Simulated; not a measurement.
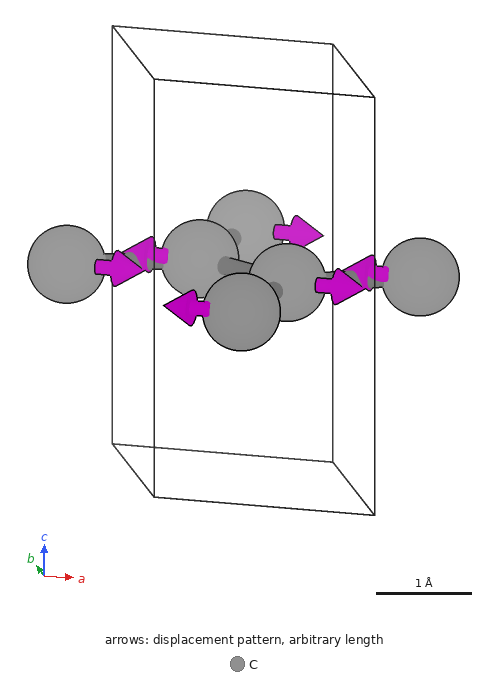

One vibrational mode of crystalline C (a generated structure) at the zone centre. The purple arrows give the relative displacements of the atoms. The picture is a ball-and-stick view of the cell of the calculation, seen slightly off an axis.

These are results of an electronic-structure code, DFT PBE, scalar-relativistic, plane waves, PAW, not measurements.

The input:
```yaml
crystal:
  lattice:
    - [2.4665066355, 0.0, 0.0]
    - [-1.2332533178, 2.1360574049, 0.0]
    - [0.0, 0.0, 4.5221049811]
  atoms:
    - { symbol: C, position: [0.6666666667, 0.3333333333, 0.5] }
    - { symbol: C, position: [0.3333333333, 0.6666666667, 0.5] }
basis:
  ecutwfc: 420
kpoints:
  mp_grid: { grid: [24, 24, 12] }
hamiltonian:
  xc: pbe
scf:
  occupations: { method: fermi_dirac, width: 0.15 }
output:
  eigenvalues: true
phonons:
  method: dfpt
  eigenvectors: true
```

Launched with:
```bash
dft run input.yaml --threads 1 --pin off --max-ram 2560MiB --backend cpu --events-out ev --progress --plain --runs-dir out
```

The frequencies depend somewhat on the k-mesh and the smearing.

**Describe the mode and give its frequency.**

This is the E₂g mode (doubly degenerate; one member of the set is drawn) at 1555 cm⁻¹, the highest optical level, Raman-active by symmetry. All motion is along a; atoms of one kind move against one another, with no net shift of their sublattice; it stretches short C–C bonds (1.42 Å).

Limits of the set-up: without a dispersion correction the spacing of layers or molecules that only dispersion holds together is unreliable.

Time and hardware: a run of the PBE phonon calculation behind this took 39 s on one thread of Arm Neoverse V2, with a peak memory of 0.8 GiB. The host was shared, so the time is rough. The program was a development build.
